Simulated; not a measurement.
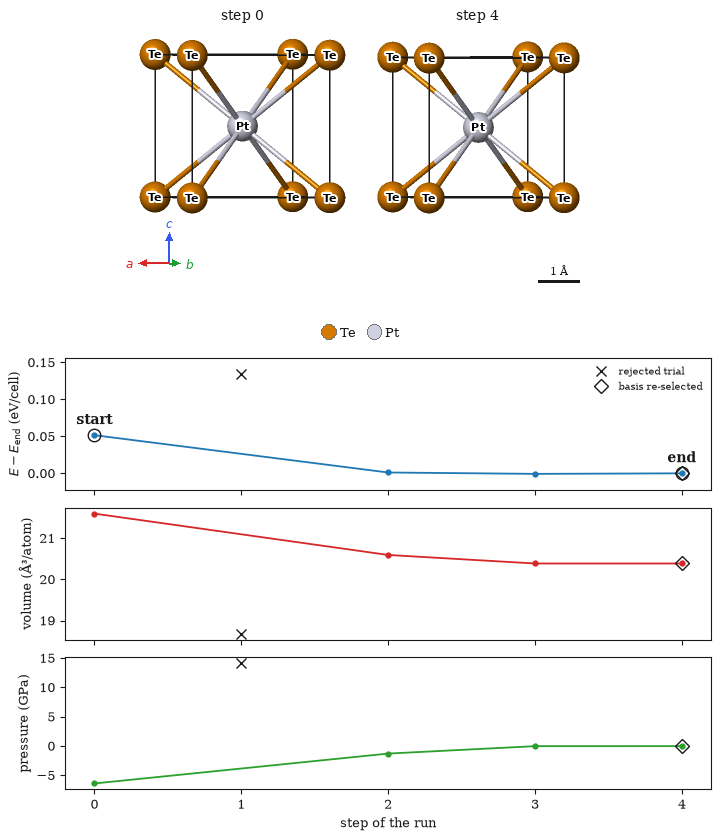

First and last geometry of a relaxation of solid TePt (built on the caesium chloride_221 type) (coarse preliminary run), with the history of the run. Style: ball-and-stick. Shown: the cell of the calculation, from a free direction.

Case: caesium chloride type (Pm-3m, No. 221).

Level of theory: DFT PBE, scalar-relativistic, plane waves, PAW. Set-up: plane-wave cutoff 420 eV; k-point mesh 6 × 6 × 6; occupations gaussian; smearing width 0.1 eV; no spin polarisation; cell and atoms relaxed; force threshold 0.04 eV/Å; at most 70 steps.

**What do the curves and the structures tell?**

It converged. Over 2 accepted moves (4 points after the start) the energy falls by 51.6 meV per cell of the calculation. All forces vanish by symmetry, so only the cell relaxes. The pressure goes from −6.40 to −0.03 GPa. The line search rejected the trial step at point 1 of the run, counted from 0. The SCF was repeated once at an unchanged geometry on a basis and grid sized afresh for the cell, which shifted the energy by 0.7 meV per cell of the calculation at most. The atoms keep their places relative to the cell (all moves are under 0.005 Å). The drawn cell changes as follows: a = b = c 3.509 → 3.442 Å (−1.9 %); the volume changes by −5.6 %. Near-neighbour distances that change, for instance: Pt–Te 3.038 → 2.981 Å. The space group stays Pm-3m (No. 221). Cost: 3.4 s on 1 thread of Intel(R) Xeon(R) 6975P-C (Granite Rapids) (shared host), peak memory 0.36 GiB.
